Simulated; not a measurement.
# Band-structure calculation of MnSe

System: MnSe (P6₃/mmc, 4 atoms in the cell).
Method: DFT PBEsol, scalar-relativistic, plane waves, PAW, spin-polarised.

The structure was built on a prototype by a generator; it need not be a known phase. Figures and captions count atoms from 1; the log counts them from 0 in places.

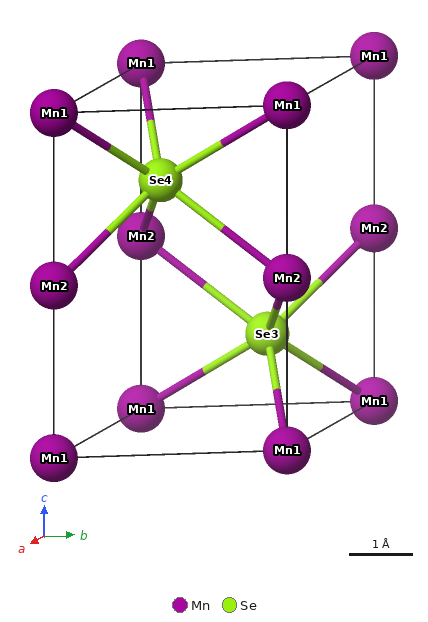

*The structure as given in the input (ball-and-stick view of the cell of the calculation, seen slightly off an axis; atoms are numbered from 1 in the order of the input).*

### Results in brief

| quantity | value |
| --- | --- |
| outcome | converged |
| space group (tolerance 0.01 Å) | P6₃/mmc (194) |
| electrons treated | 62 |
| free energy | −18586.9629 eV |
| Fermi energy | 13.391 eV |
| gap on the k-point mesh | none (metallic) |
| net moment of the cell | 7.72 μB |
| integrated absolute moment | 7.74 μB |
| pressure | 0.00 GPa |
| largest force (length of the vector) | under 0.001 eV/Å |
| hardware | 4 threads of Arm Neoverse N1, 98 GiB of memory available, shared host |
| wall time | 34 s (CPU time 2.2 min) |
| peak memory | 0.81 GiB |

### Remarks

Warnings of the run: the state was not tested for a lower one.

### The input
```yaml
crystal:
  lattice:
    - [3.7602364705, 0.0, 0.0]
    - [-1.8801182352, 3.2564603077, 0.0]
    - [0.0, 0.0, 5.6573695357]
  atoms:
    - { symbol: Mn, position: [0.0, 0.0, 0.0], spin: 3.91 }
    - { symbol: Mn, position: [0.0, 0.0, 0.5], spin: 3.91 }
    - { symbol: Se, position: [0.3333333333, 0.6666666667, 0.25] }
    - { symbol: Se, position: [0.6666666667, 0.3333333333, 0.75] }
basis:
  ecutwfc: 420
  ecutrho_ratio: 4
kpoints:
  mp_grid: { grid: [10, 10, 6] }
  band_path:
    path:
      - [[0.0, 0.0, 0.0], [0.5, 0.0, 0.0], [0.33333333, 0.33333333, 0.0], [0.0, 0.0, 0.0], [0.0, 0.0, 0.5], [0.5, 0.0, 0.5], [0.33333333, 0.33333333, 0.5], [0.0, 0.0, 0.5]]
      - [[0.5, 0.0, 0.5], [0.5, 0.0, 0.0]]
      - [[0.33333333, 0.33333333, 0.5], [0.33333333, 0.33333333, 0.0]]
    npoints: 14
hamiltonian:
  xc: pbesol
scf:
  occupations: { method: gaussian, width: 0.05 }
  lower_state_search: "off"
  n_extra_bands: 22
output:
  forces: true
  stress: true
  eigenvalues: true
  populations: true
  dos: { projected: true, de: 0.02, nscf_kmesh: { grid: [15, 15, 9] } }
  bader: false
  write_density: true
  write_potential: true
  elf: true
  volumetric_format: npy
magnetization:
  spin_polarized: true
checkpoint:
  read: start.run
  write: ck
  compress: false
  write_wavefunctions: false
  write_every: 100000
```

Launch command:
```bash
dft run input.yaml --threads 4 --pin off --max-ram 4096MiB --backend cpu --events-out ev --progress --plain --runs-dir out
```

### Output
```
Warning: checkpoint.read: spin seed differs: saved 8e624d3e73ff…, current 81112fae59fa…; the loaded state replaces the seed-built initial guess (but the starting_ns of a DFT+U solve that opens without the state's occupation matrices), so the run may converge into the producing seed's basin, or, where the symmetry group that follows from this deck's starting moments and starting_ns does not hold the saved magnetisation, lose that magnetisation at its first build. Where atoms have moved since the state was saved, this difference can also decide whether moments are moved with them. A self-consistent run of this deck without the state starts from its starting moments and, under a DFT+U term, its starting_ns
scf.n_extra_bands = 22 over 31 filled bands (N_el = 62.0): the run solves 53 bands
Engine: dft, aarch64-unknown-linux-gnu
Pseudopotentials: kind: paw
Pseudopotential: Mn, paw, valence charge 15, recommended cutoff 420 eV (normal), Mn.paw
Pseudopotential: Se, paw, valence charge 16, recommended cutoff 420 eV (normal), Se.paw
Functional definition: PBEsol
  exchange = pbesol_x
  correlation = pbesol_c
Crystal: 4 atoms, lattice volume = 69.275 Å³
Basis set: ecut = 420 eV, 1375 PW (Γ), exchange–correlation on 54×54×80 points (8 copies of the dense FFT grid, shifted against one another)
Bands: 53, of which v1, the nominal top of the filled ones, is band 31 counted from 1 (30 counted from 0)
Symmetry: 24 space group operations
Space group: P63/mmc (ITA 194), of the structure as read, at distance tolerance 4.1e-5 Å
Magnetic group: BNS 194.263 (UNI 1493), of the structure as read, at distance tolerance 4.1e-5 Å
k-points: 56 of 600
Non-local potential: Mn, projectors of the file, l = 0: 3, l = 1: 2, l = 2: 3, l = 3: 1
Non-local potential: Se, projectors of the file, l = 0: 2, l = 1: 2, l = 2: 3, l = 3: 1
PAW form: soft (Blöchl's): semilocal exchange-correlation on the pseudo side does not see the compensation charge
PAW frozen core: Mn, regenerated for the run's functional, and the local potential with it (the file was generated under x = pbe(κ = 0.804, μ = 0.2195149727645171), c = pbe(β = 0.06672455060314922))
PAW frozen core: Se, regenerated for the run's functional, and the local potential with it (the file was generated under x = pbe(κ = 0.804, μ = 0.2195149727645171), c = pbe(β = 0.06672455060314922))
PAW one-centre angular grid: Mn, 590 points (default); XC on 64 Gauss nodes
PAW one-centre angular grid: Se, 590 points (default); XC on 64 Gauss nodes
Initial density: read from a saved state, or passed on in memory by an earlier SCF of this step, an earlier step, the calling program or the single point that the run made first
Stability of the state it starts from, as read at its close in the collinear treatment: not read negative (Ritz values of 1 − χ₀K, real part plus size of imaginary part, from 1.0 to 1.0, by its mixing steps under the symmetry group of the SCF that read it); its run was given moments
Starting moments: Σ|m| = 7.82 μB on 2 of 4 sites; this step starts from the density that it was given
Initial wavefunctions: pseudopotential atomic-orbital guess
Functional: x = pbesol(κ = 0.804, μ = 0.12345679012345678), c = pbesol(β = 0.046)
iter 1 solved again at ethr=2.51e-8 eV; its pass at ethr=3.10e-3 eV (dr2=1.55e-5 eV) is discarded
SCF iter   1: F=—  HF=-18586.962919 eV  |F-HF|=—  |Δ(HF+E_count)|=         —  Δρ=1.02e-7 (↑9.64e-8 ↓1.02e-7)  dr2=3.19e-12  dr2_m=5.22e-12  M=7.717 μB ∫|m|=7.741 μB  β_m=0.30  ethr=2.51e-8  ⟨swp⟩=4.9  Hψ=41335  notcnv=0  defer=1
eigensolver tolerance schedule: the retry pair's looser diagonalisation over-reported the residual by 4865959.40 of it (diagonalisation noise at an unbounded share of the residual, at the tolerance the schedule requests for it); recorded, not acted on — ethr = c·dr2/N_el stays at c = 1.0e-1
preconditioner: auto → Kerker (q_TF=auto, 2.678 Å⁻¹)  [metal: Δε(μ)=0.004 eV  Ē_g=14.022 eV  σ=0.050 eV  W_gap=0.05  n_scr=22 (ndim 8)  ℏωp=22.7 eV  f_vac=0.006  D(μ)=2.76/eV (n_scr^D=22)]
spin=Collinear: Kerker preconditioning applied to the charge; magnetization (m = ρ↑ − ρ↓) channel mixes plain (no charge-response kernel on spin).
SCF iter   2: F=-18586.962920 eV  HF=-18586.962920 eV  |F-HF|=3.64e-12  |Δ(HF+E_count)|=   1.06e-6  Δρ=8.39e-8 (↑4.24e-8 ↓8.39e-8)  dr2=4.39e-12  dr2_m=2.03e-12  M=7.717 μB ∫|m|=7.741 μB  ethr=1.00e-12  ⟨swp⟩=10.1  Hψ=30023  notcnv=0
SCF 1 converged in 2 iterations: F = -18586.962920 eV  dr2 = 4.39e-12
  greatest PAW one-centre occupation: 1.003 electrons in one spin orbital (limit 2), on the Mn atom at site 1 (counted from 0), in its partial waves of l = 1
NSCF: frozen V_eff on 129 k-points
NSCF: frozen V_eff on 135 k-points
SCF converged after 2 iterations
Magnetization: 7.7171 μB (34.8585 up, 27.1415 down)
Absolute magnetization: 7.7377 μB (∫|ρ↑−ρ↓|, with the PAW one-centre terms)
Spin contamination: 0.1227 ħ² per cell (⟨S²⟩ above its minimum at these occupations)
Per-site moments (μB) at R_I (Å): [(3.554661797391903, 1.068804175287831), (3.5546617973919012, 1.068804175287831), (0.03978535178480072, 1.068804175287831), (0.03978535178480135, 1.068804175287831)]
Free energy (F): -18586.962920 eV
Harris-Foulkes:  -18586.962920 eV  (|F-HF|=3.64e-12)
Internal energy: -18586.959468 eV  (E = F + TS)
E sigma→0 (E₀):  -18586.961194 eV
Entropy (-TS):   -0.003453 eV (-0.863 meV/atom)
Fermi energy:    13.391466 eV
--- Per-component energies (eV) ---
  E_band       = -1167.705882
  E_kinetic    = 846.335836
  E_local      = -8321.582306  (includes V_loc(G=0)·N_el)
  E_nonlocal   = -682.508208
  E_hartree    = 3825.833384
  E_xc         = -430.903638
  E_vxc        = -484.454720  (∫ρ·V_xc dr)
  E_paw        = -6287.648530  (= ΣΔE_a)
  E_vpaw       = -177.162098  (= ΣTr[D̂ρ^β])
  E_aug_tail   = -0.001242  (compensation charges beyond the density's cutoff)
  E_ewald      = -7538.840964
  E_core_change = 2.356201  (= ΣΔE_core)
  E_smearing   = -0.003453  (= −TS)
  E_closure    = 0.000000  (closes the sum)
  Σ components = -18586.962920   (vs F -18586.962920, Δ=0.00e0)
--- Forces (eV/Å), atoms counted from 1 ---
  atom   1  Mn    -0.00000000    -0.00000000    -0.00000000
  atom   2  Mn    -0.00000000     0.00000000     0.00000000
  atom   3  Se     0.00000000     0.00000000     0.00000000
  atom   4  Se     0.00000000    -0.00000000     0.00000000
  max |Σ_I F_I| component: 2.31e-18 eV/Å
--- Stress (GPa, compression-positive) ---
        0.000023      -0.000000       0.000000
       -0.000000       0.000023       0.000000
        0.000000       0.000000       0.005027
  P = ⅓ Tr σ = 0.0017 GPa (0.017 kbar)
--- Band table (eV; the first three rows and the last of 112) ---
  k-point 0 ↑: bands = ["-67.7068", "-67.6972", "-36.6955", "-36.6955", "-36.6851", "-36.6851", "-36.4572", "-36.3501", "-35.1443", "-35.1443", "-35.1420", "-35.1420", "-35.1383", "-35.1383", "-35.1347", "-35.1347", "-35.1271", "-35.1263", "-2.1535", "-0.3172", "5.8889", "8.1390", "8.1390", "9.6107", "10.1072", "10.1072", "10.3003", "10.3003", "11.2238", "11.2238", "11.5211", "11.5211", "12.3775", "12.5779", "14.3863", "14.3863", "15.5295", "15.6139", "18.9852", "18.9852", "22.3079", "22.3079", "22.8216", "23.0953", "23.2143", "23.2143", "23.6587", "23.6587", "24.4376", "24.5511", "25.3883", "32.3125", "32.3125"]
  k-point 1 ↑: bands = ["-67.7061", "-67.6978", "-36.6948", "-36.6948", "-36.6858", "-36.6858", "-36.4501", "-36.3573", "-35.1442", "-35.1442", "-35.1422", "-35.1422", "-35.1380", "-35.1380", "-35.1349", "-35.1349", "-35.1270", "-35.1263", "-2.0627", "-0.4950", "6.2229", "8.2251", "8.2251", "9.6213", "9.9909", "9.9909", "10.1583", "10.1583", "10.9731", "10.9731", "11.7714", "12.0596", "12.0596", "12.3244", "14.2874", "14.2874", "15.8987", "16.1561", "19.0293", "19.0293", "21.3445", "21.3445", "22.1106", "22.5244", "23.9871", "23.9883", "23.9883", "24.4283", "24.4283", "24.9212", "27.2155", "30.4748", "30.4748"]
  k-point 2 ↑: bands = ["-67.7044", "-67.6996", "-36.6929", "-36.6929", "-36.6877", "-36.6877", "-36.4305", "-36.3770", "-35.1438", "-35.1438", "-35.1427", "-35.1427", "-35.1373", "-35.1373", "-35.1355", "-35.1355", "-35.1269", "-35.1265", "-1.7996", "-0.9177", "7.0986", "8.4791", "8.4791", "9.3090", "9.4190", "9.4190", "10.3023", "10.3023", "10.7436", "10.7436", "11.0670", "11.7725", "12.8009", "12.8009", "13.9841", "13.9841", "16.5519", "17.0721", "19.2084", "19.2084", "20.3273", "20.3273", "21.0283", "21.6371", "24.2173", "24.9232", "24.9232", "25.2195", "26.1783", "26.1783", "28.3376", "28.3376", "29.7755"]
  k-point 55 ↓: bands = ["-63.8578", "-63.8578", "-35.1328", "-35.1328", "-35.1323", "-35.1323", "-35.1242", "-35.1242", "-35.1233", "-35.1233", "-35.1146", "-35.1146", "-32.8558", "-32.8558", "-32.8538", "-32.8538", "-32.7552", "-32.7552", "-0.3342", "-0.3342", "7.2743", "7.2743", "8.0613", "8.0613", "10.1057", "10.1057", "13.6530", "13.6530", "13.9199", "13.9199", "14.4194", "14.4194", "14.7049", "14.7049", "16.4695", "16.4695", "18.4665", "18.4665", "19.7342", "19.7342", "22.0049", "22.0049", "22.5001", "22.5001", "25.3327", "25.3327", "28.8517", "28.8517", "30.8317", "30.8317", "31.7578", "31.7578", "33.6172"]
--- Löwdin populations: 4 sites ---
  site symbol       q [e]    m [muB]
     0     Mn     14.2553     3.7538
     1     Mn     14.2553     3.7538
     2     Se     16.5630     0.0867
     3     Se     16.5630     0.0867
  spilling = 0.005862 (of n_electrons = 62.000000)
```

### File populations.tsv
```
# site	symbol	l	j	q_up	q_dn
# orbitals = lowdin
# n_electrons = 62.000000
# spilling = 0.005862
0	Mn	0_3S	-	0.999660	0.999717
0	Mn	0_4S	-	0.297345	0.237025
0	Mn	1_3P	-	2.999353	2.998542
0	Mn	2_3D	-	4.708189	1.015425
1	Mn	0_3S	-	0.999660	0.999717
1	Mn	0_4S	-	0.297345	0.237025
1	Mn	1_3P	-	2.999353	2.998542
1	Mn	2_3D	-	4.708189	1.015425
2	Se	0_4S	-	0.943476	0.898279
2	Se	1_4P	-	2.381461	2.339969
2	Se	2_3D	-	4.999940	4.999898
3	Se	0_4S	-	0.943476	0.898279
3	Se	1_4P	-	2.381461	2.339969
3	Se	2_3D	-	4.999940	4.999898
```

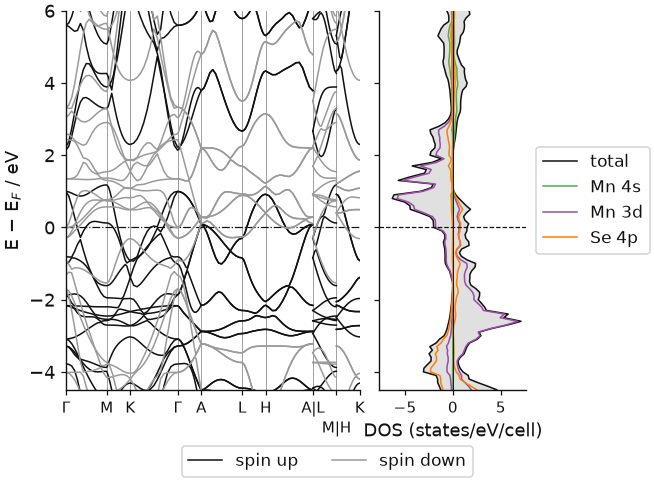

*Band structure along Γ–M–K–Γ–A–L–H–A|L–M|H–K and density of states (projected on Löwdin-orthogonalised atomic shells), with energies from the Fermi level.*

Bands cross the Fermi level: a metal at this level of theory.

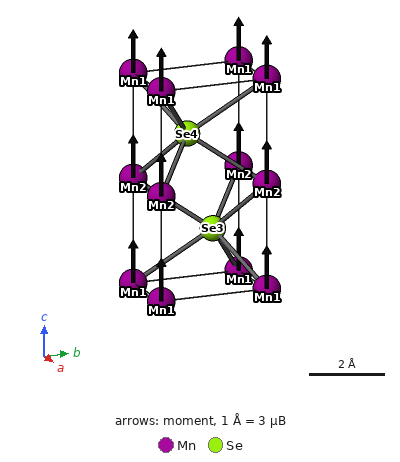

*Magnetic moments of the sites as black arrows (ball-and-stick view of the cell of the calculation, seen slightly off an axis; atoms are numbered from 1 in the order of the input); small moments hardly show. The run is collinear, so the axis drawn is arbitrary.*

Site moments: Mn1, Mn2 (3.55 μB). They are counted near the atoms and needn't add up to the moment of the cell.

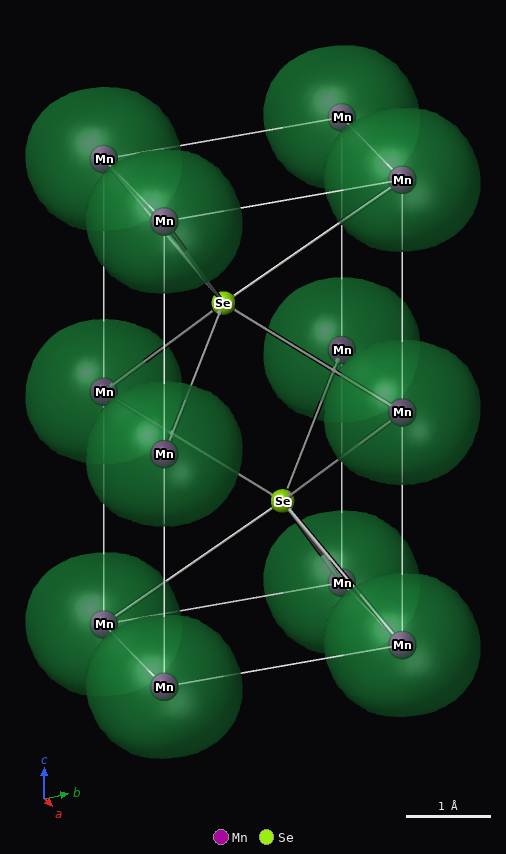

*Isosurface of the magnetisation density (up minus down) at +0.2 e/Å³ (green), seen slightly off an axis. Sticks mark near contacts. The outline is the cell set on symmetry axes.*

The cell of the calculation (4 atoms) carries 7.7 μB net. Core electrons are frozen (PAW), so the fields are smoothed inside the atomic spheres.

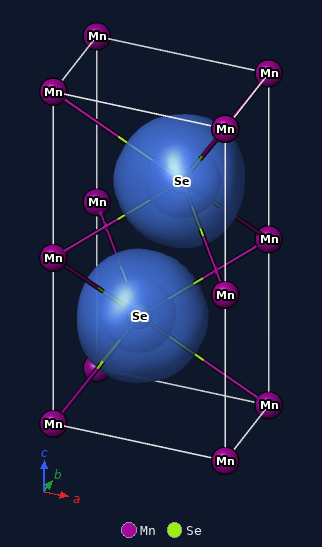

*Isosurface of the electron localisation function at 0.7 (blue), seen slightly off an axis. Only the valence region is drawn (cores and ρ < 0.01 e/Å³ removed). Sticks mark near contacts. The outline is the cell set on symmetry axes.*

Along the contacts the grid gives the following. Mn–Se (2.59 Å): the ELF is about 0.45 at the midpoint; a polar contact without a shared pair, in a metal.

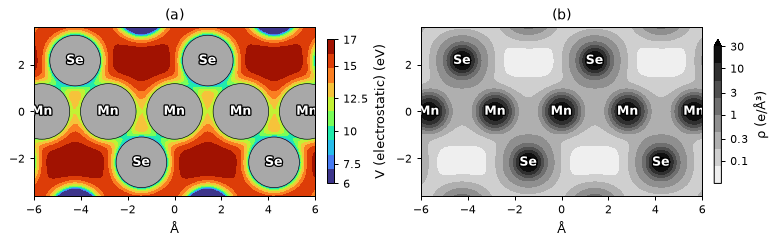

*(a) electrostatic potential energy of an electron; (b) valence charge density (pseudo) on the (110) plane of the conventional cell. Grey discs, where drawn, cover atomic cores.*

The section cuts through Mn and Se sites. Mn–Se (2.59 Å): ρ at the midpoint is about 0.36 e/Å³. Away from the nuclei the density in this plane falls to 0.03 e/Å³ at its lowest. Outside the cores the potential energy rises away from the atoms and is highest about 2.2 Å from the nearest atoms; outside the discs it spans about 10 eV, and its zero is arbitrary.
